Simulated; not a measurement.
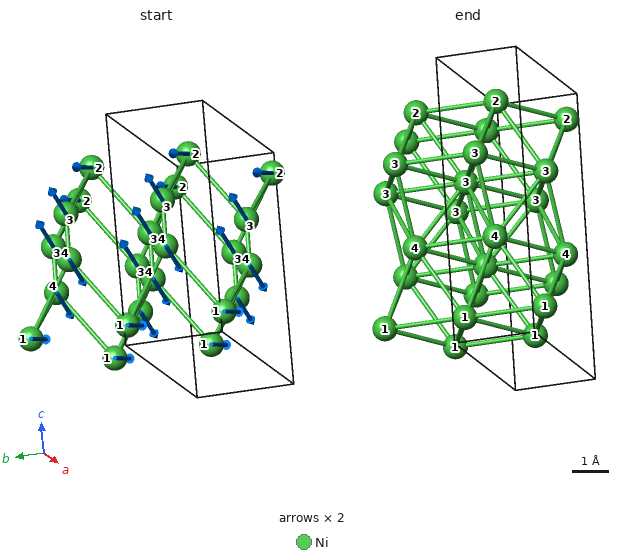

The structure of a crystal of Ni (built on the F_12 type) (coarse preliminary run) before (left) and after (right) a relaxation, at one scale. The blue arrows give the displacements (the part carried along by the change of the cell is left out), magnified 2 times.

The picture is a ball-and-stick view of the conventional cell (2 times the calculation's cell), repeated 1 × 2 × 1 with one cell outlined, seen from a free direction. Lengths and directions refer to the drawn axes.

Case: F type (C2/m, No. 12).

Computed with DFT PBE, scalar-relativistic, plane waves, PAW. Set-up: plane-wave cutoff 420 eV; k-point mesh 6 × 6 × 4; occupations gaussian; smearing width 0.1 eV; collinear spin; cell and atoms relaxed; force threshold 0.04 eV/Å; at most 70 steps.

Question: What changed between the two?

Answer: The largest moves relative to the cell, 0.67 Å, are those of Ni1 and Ni2. Ni1 goes roughly along +a. Cell: a 5.034 → 4.303 Å (−14.5 %), b 3.002 → 2.484 Å (−17.3 %), c 6.667 → 8.278 Å (+24.2 %), β 102.2° → 100.1°. Volume −11.6 %. Some distances before and after: Ni3–Ni4 1.324 → 2.497 Å, Ni1–Ni2 1.318 → 2.483 Å, Ni1–Ni2 (another image) 3.030 → 2.487 Å, Ni3–Ni4 (another image) 3.030 → 2.497 Å. New near contacts form: Ni1–Ni2 (3.03 → 2.49 Å), Ni3–Ni4 (3.03 → 2.50 Å). Among the angles between lasting bonds that change: Ni1–Ni2–Ni3 147.1° → 179.9°, Ni2–Ni3–Ni4 127.1° → 109.9°, Ni1–Ni2–Ni3 134.8° → 120.1°. The space group, which depends on the tolerance, stays C2/m (No. 12). After 10 accepted moves (12 points after the start) the energy has fallen by 7770 meV per atom. Largest force component: 56 eV/Å at the start, 0.0067 eV/Å at the end. Pressure: 148.15 GPa at the start and −0.03 GPa at the end. At 2 points the geometry stayed and the basis and grid were re-selected for the new cell (energy shift of 32.9 meV per atom at most each time). The run took of the order of 4 core-minutes on a shared host.
